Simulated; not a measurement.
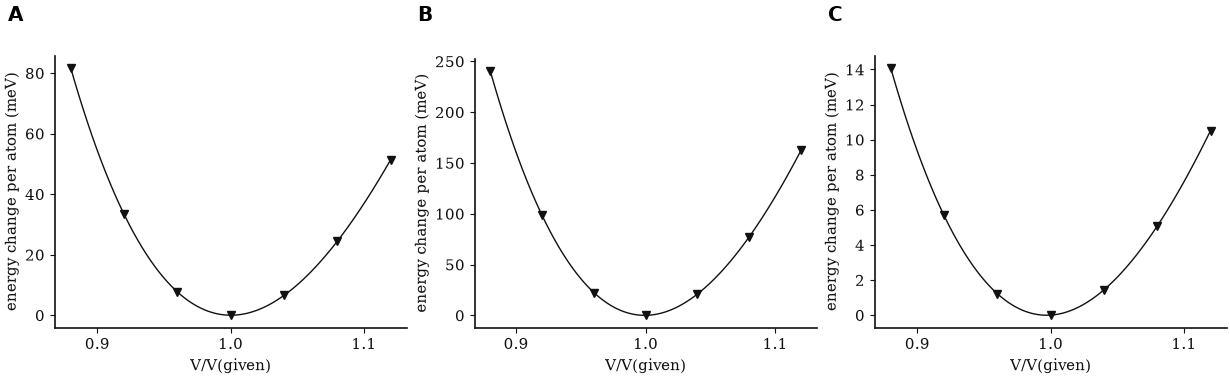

Each panel shows the energy change per atom against V/V(given) for one of these solids: Bi, Pm-3m (No. 221), 37.9 Å³/atom; Na, Fm-3m (No. 225), 37.4 Å³/atom; W, P6_3/mmc (No. 194), 17.1 Å³/atom.

Calculation: plane-wave DFT, scalar-relativistic PAW made under PBE with cores redone for the functional, no dispersion; the given relaxed cell is scaled uniformly, energy at zero smearing counts from the unscaled cell, pressure at the given Fermi-Dirac smearing is positive in compression. Level: BLYP, no spin polarisation.

Which panel belongs to which solid?

Answer. A is Bi (energy change per atom from 0.00 meV to 81.72 meV, V0 37.88 Å³/atom, B0 37.5 GPa); B is W (energy change per atom from 0 meV to 241 meV, V0 17.11 Å³/atom, B0 254 GPa); C is Na (energy change per atom from 0.00 meV to 14.09 meV, V0 37.31 Å³/atom, B0 7.19 GPa).

Cost: 21 timed runs behind this (BLYP equation of state) took 0.68 to 2.5 s of wall time each (median 1.2 s), on 2 threads of Arm Neoverse V1 (where recorded). Some hosts were shared with other jobs. The program was a development build.
